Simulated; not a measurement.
## ZrO$_{2}$: single-point calculation

ZrO$_{2}$ (3 atoms in the cell), computed with DFT PBE, scalar-relativistic, plane waves, PAW, no spin polarisation.

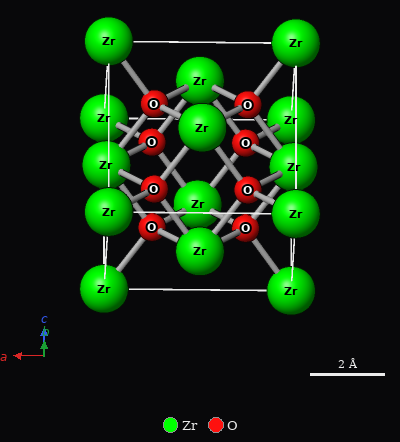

**Figure 1.** The structure (ball-and-stick view of the cell 4 times as large as that of the calculation, set on its symmetry axes, seen at an oblique angle). Near neighbours in the crystal (not all of them lie inside the picture): Zr has 8 O at 2.20 Å; O has 4 Zr at 2.20 Å.

### Summary

| quantity | value |
| --- | --- |
| outcome | converged |
| space group (tolerance 0.01 Å) | Fm-3m (225) |
| electrons treated | 24 |
| free energy | −5323.8130 eV |
| Fermi energy | 13.865 eV |
| gap on the k-point mesh | 3.37 eV |
| pressure | 4.18 GPa |
| largest force (length of the vector) | under 0.001 eV/Å |
| hardware | 8 threads of AMD EPYC 7571, 64 GiB of memory available, shared host |
| wall time | 1.1 s (CPU time 5.4 s) |
| peak memory | 0.39 GiB |

### The input
```yaml
crystal:
  lattice:
    - [0.0, 2.5434207568, 2.5434207568]
    - [2.5434207568, 0.0, 2.5434207568]
    - [2.5434207568, 2.5434207568, 0.0]
  atoms:
    - { symbol: Zr, position: [0.0, 0.0, 0.0] }
    - { symbol: O, position: [0.25, 0.25, 0.25] }
    - { symbol: O, position: [0.75, 0.75, 0.75] }
basis:
  ecutwfc: 420
  ecutrho_ratio: 4
kpoints:
  mp_grid: { grid: [12, 12, 12] }
hamiltonian:
  xc: pbe
scf:
  occupations: { method: gaussian, width: 0.05 }
output:
  forces: true
  stress: true
  eigenvalues: true
```

Command:
```bash
dft run input.yaml --threads 8 --pin off --max-ram 15360MiB --backend cpu --events-out ev --progress --plain --runs-dir out
```

### Output
```
Engine: dft, x86_64-unknown-linux-gnu
Pseudopotentials: kind: paw
Pseudopotential: Zr, paw, valence charge 12, recommended cutoff 420 eV (normal), Zr.paw
Pseudopotential: O, paw, valence charge 6, recommended cutoff 420 eV (normal), O.paw
Functional definition: PBE
  parameter kappa = 0.804
  parameter beta = 0.06672455060314922
  exchange = pbe_x(kappa = kappa, mu = beta*pi^2/3)
  correlation = pbe_c(beta = beta)
Crystal: 3 atoms, lattice volume = 32.907 Å³
Basis set: ecut = 420 eV, 645 PW (Γ), exchange–correlation on 50×50×50 points (8 copies of the dense FFT grid, shifted against one another)
Bands: 16, of which v1, the nominal top of the filled ones, is band 12 counted from 1 (11 counted from 0)
Symmetry: 48 space group operations
Space group: Fm-3m (ITA 225), of the structure as read, at distance tolerance 3.2e-5 Å
k-points: 72 of 1728
Non-local potential: Zr, projectors of the file, l = 0: 3, l = 1: 2, l = 2: 2, l = 3: 2
Non-local potential: O, projectors of the file, l = 0: 2, l = 1: 2, l = 2: 1
PAW form: soft (Blöchl's): semilocal exchange-correlation on the pseudo side does not see the compensation charge
PAW one-centre angular grid: Zr, 590 points (default); XC on 64 Gauss nodes
PAW one-centre angular grid: O, 110 points (default); XC on 64 Gauss nodes
Initial density: superposition of atomic densities (neutral atoms: chi_scale 0, normalization atom), corrected by the library's trained network
Initial wavefunctions: pseudopotential atomic-orbital guess
Functional: x = pbe(κ = 0.804, μ = 0.2195149727645171), c = pbe(β = 0.06672455060314922)
SCF iter   1: F=—  HF=-5323.812961 eV  |F-HF|=—  |Δ(HF+E_count)|=         —  Δρ=2.21e-3  dr2=1.09e-3  ethr=1.77e-3  ⟨swp⟩=5.6  Hψ=5331  notcnv=0
preconditioner: auto → none  [insulator: Δε(μ)=3.397 eV  Ē_g=17.278 eV  σ=0.050 eV  W_gap=1.00  n_scr=14 (ndim 8)  ℏωp=30.4 eV  f_vac=0.022  D(μ)=0.00/eV (n_scr^D=0)  ε∞_Penn≈4.1]
SCF iter   2: F=—  HF=-5323.812954 eV  |F-HF|=—  |Δ(HF+E_count)|=   7.56e-6  Δρ=1.53e-3  dr2=6.02e-4  ethr=4.53e-6  ⟨swp⟩=2.0  Hψ=2664  notcnv=0
SCF iter   3: F=—  HF=-5323.812837 eV  |F-HF|=—  |Δ(HF+E_count)|=   1.16e-4  Δρ=5.88e-4  dr2=1.77e-5  ethr=2.51e-6  ⟨swp⟩=2.0  Hψ=1581  notcnv=0
SCF iter   4: F=—  HF=-5323.813005 eV  |F-HF|=—  |Δ(HF+E_count)|=   1.68e-4  Δρ=1.60e-4  dr2=1.44e-6  ethr=7.37e-8  ⟨swp⟩=2.0  Hψ=1882  notcnv=0
iter 5 did not close the SCF: its close was put off for the readings that it lacked (scf_convergence_deferred on its scf_iter line)
SCF iter   5: F=-5323.813012 eV  HF=-5323.813012 eV  |F-HF|=4.35e-8  |Δ(HF+E_count)|=   6.93e-6  Δρ=1.33e-5  dr2=1.89e-8  ethr=5.99e-9  ⟨swp⟩=2.0  Hψ=2014  notcnv=0
SCF iter   6: F=-5323.813012 eV  HF=-5323.813012 eV  |F-HF|=8.99e-10  |Δ(HF+E_count)|=   5.17e-8  Δρ=2.45e-6  dr2=1.39e-9  ethr=7.86e-11  ⟨swp⟩=2.0  Hψ=4074  notcnv=0
SCF 1 converged in 6 iterations: F = -5323.813012 eV  dr2 = 1.39e-9
  greatest PAW one-centre occupation: 0.995 electrons in one spin orbital (limit 2), on the Zr atom at site 0 (counted from 0), in its partial waves of l = 0
```

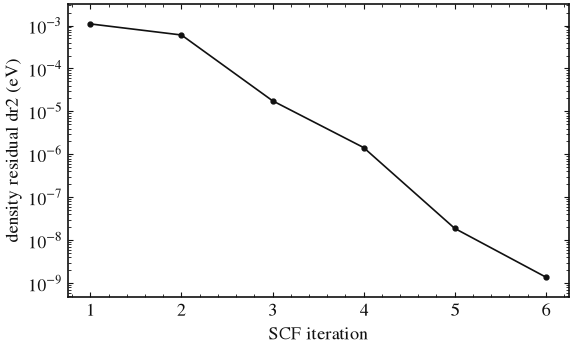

**Figure 2.** Convergence of the self-consistent field: density residual dr2 against the SCF iteration. The residual falls at every step.

```
SCF converged after 6 iterations
Free energy (F): -5323.813012 eV
Harris-Foulkes:  -5323.813012 eV  (|F-HF|=8.99e-10)
Internal energy: -5323.813012 eV  (E = F + TS)
E sigma→0 (E₀):  -5323.813012 eV
Fermi energy:    13.865324 eV
--- Per-component energies (eV) ---
  E_band       = -60.111070
  E_kinetic    = 688.167724
  E_local      = -1138.589056  (includes V_loc(G=0)·N_el)
  E_nonlocal   = 171.157391
  E_hartree    = 376.129095
  E_xc         = -312.176260
  E_vxc        = -383.134600  (∫ρ·V_xc dr)
  E_paw        = -3268.866550  (= ΣΔE_a)
  E_vpaw       = -149.974786  (= ΣTr[D̂ρ^β])
  E_aug_tail   = 0.005025  (compensation charges beyond the density's cutoff)
  E_ewald      = -1839.640381
  E_smearing   = -0.000000  (= −TS)
  E_closure    = -0.000000  (closes the sum)
  Σ components = -5323.813012   (vs F -5323.813012, Δ=0.00e0)
--- Forces (eV/Å), atoms counted from 1 ---
  atom   1  Zr    -0.00000000    -0.00000000     0.00000000
  atom   2  O      0.00000000     0.00000000     0.00000000
  atom   3  O     -0.00000000     0.00000000    -0.00000000
  max |Σ_I F_I| component: 5.78e-18 eV/Å
--- Stress (GPa, compression-positive) ---
        4.181597       0.000000      -0.000000
        0.000000       4.181597       0.000000
       -0.000000       0.000000       4.181597
  P = ⅓ Tr σ = 4.1816 GPa (41.816 kbar)
--- Band table (eV; the first three rows and the last of 72) ---
  k-point 0: bands = ["-35.8894", "-13.7091", "-13.7091", "-13.7091", "-6.0240", "-3.4565", "6.9411", "6.9411", "6.9411", "11.6491", "11.6491", "11.6491", "15.5477", "15.5477", "18.7773", "21.5689"]
  k-point 1: bands = ["-35.8862", "-13.7612", "-13.7138", "-13.7138", "-5.9230", "-3.5305", "7.0098", "7.0098", "7.1342", "11.4752", "11.5148", "11.5148", "15.6878", "15.6878", "19.0198", "21.2981"]
  k-point 2: bands = ["-35.8776", "-13.8986", "-13.7269", "-13.7269", "-5.6576", "-3.7113", "7.1996", "7.1996", "7.6542", "11.0489", "11.2042", "11.2042", "15.9916", "15.9916", "19.3809", "20.9107"]
  k-point 71: bands = ["-35.8262", "-14.1819", "-14.1819", "-13.8890", "-4.2669", "-4.2669", "7.4357", "7.5198", "9.8029", "9.8029", "10.8030", "11.9806", "16.6357", "16.7745", "18.4874", "18.4874"]
```

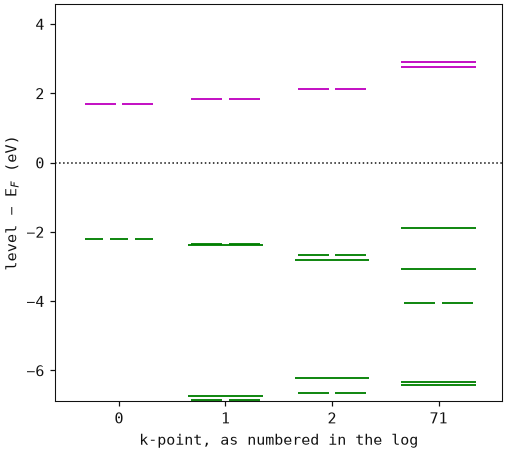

**Figure 3.** Kohn–Sham levels near the Fermi level (dotted) at the few k-points that the log prints; levels within 0.02 eV of each other stand side by side. Among these points the highest filled and lowest empty levels are 3.57 eV apart; the gap on the full mesh, 3.37 eV, has an edge at a point that isn't printed.
